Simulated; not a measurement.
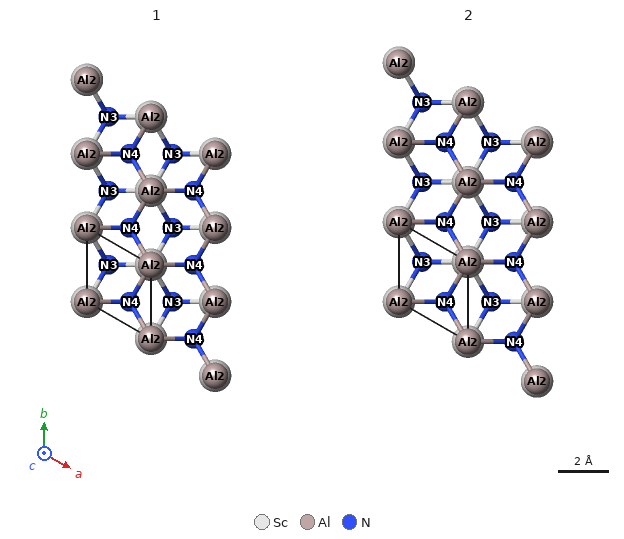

Two geometries of solid ScAlN2 (a generated structure, set up in P-3m1) (coarse preliminary run), drawn at one scale. One is the start of a relaxation, the other its converged end. A ball-and-stick model of the cell of the calculation, repeated 2 × 3 × 1 with one cell outlined, seen along the c axis.

Theory: DFT PBE, scalar-relativistic, plane waves, PAW. Settings: plane-wave cutoff 420 eV; k-point mesh 6 × 6 × 4; occupations gaussian; smearing width 0.1 eV; no spin polarisation; cell and atoms relaxed; force threshold 0.04 eV/Å; at most 70 steps.

Q: Which of the two is the end point?

A: Structure 1 is the relaxed one. The largest moves relative to the cell, 0.014 Å, are those of N atoms. Sc and Al stay in place. The volume changes by −18.3 %, with a = b 3.244 → 3.011 Å (−7.2 %), c 5.490 → 5.211 Å (−5.1 %). Among the contacts that change: Sc–Sc 3.244 → 3.011 Å, Al–N 2.265 → 2.110 Å, N–Sc 2.381 → 2.238 Å, Al–Sc 2.745 → 2.605 Å. The space group stays P-3m1 (No. 164). Over 6 accepted moves (8 points after the start) the energy falls by 0.931 eV per cell of the calculation. Largest force component: 0.13 eV/Å at the start, 0.0017 eV/Å at the end. The pressure goes from −27.15 to 0.01 GPa. The SCF was repeated twice at an unchanged geometry on a basis and grid sized afresh for the cell, which shifted the energy by 9.3 meV per cell of the calculation at most. Cost: 12 s on 1 thread of Arm Neoverse V2, on a shared host, peak memory 0.32 GiB.
